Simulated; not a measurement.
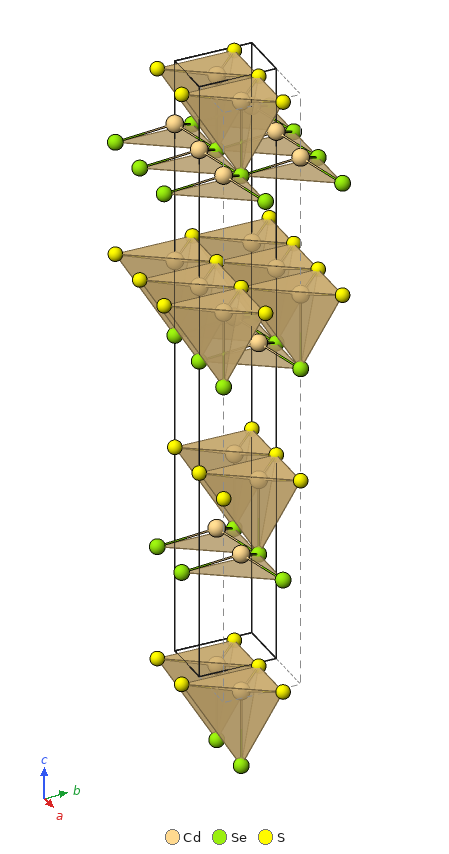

The figure gives a polyhedral picture of the atoms, viewed slightly off an axis. 2×1×1 cells are drawn; the solid outline is the conventional unit cell. Some atoms of the next cells are drawn as well.

Cd₂SeS, space group R3m (No. 160), a = 4.33 Å, b = 4.33 Å, c = 24.92 Å, α = 90.00°, β = 90.00°, γ = 120.00°.

Setup: DFT PBE, scalar-relativistic, plane waves, PAW; a cutoff energy of 420 eV, k-points about 0.28 Å⁻¹ apart, Gaussian smearing of 0.02 eV, no spin polarisation.

> What is the electronic character?

A semiconductor at this level, with a gap of 1.25 eV on the k-mesh (the true edges may lie between mesh points, so the gap can be somewhat smaller).

Its origin is a random cell made by a generator, so it need not be a real form of the compound. The structure drawn was relaxed with DFT PBE, scalar-relativistic, plane waves, PAW.

Timing: the PBE cell relaxation behind this (4 atoms in its input) took 16 s on one thread of Intel Xeon 6975P-C (Granite Rapids), with a peak memory of 0.49 GiB. The host was shared, so the time is rough. The program was a development build.
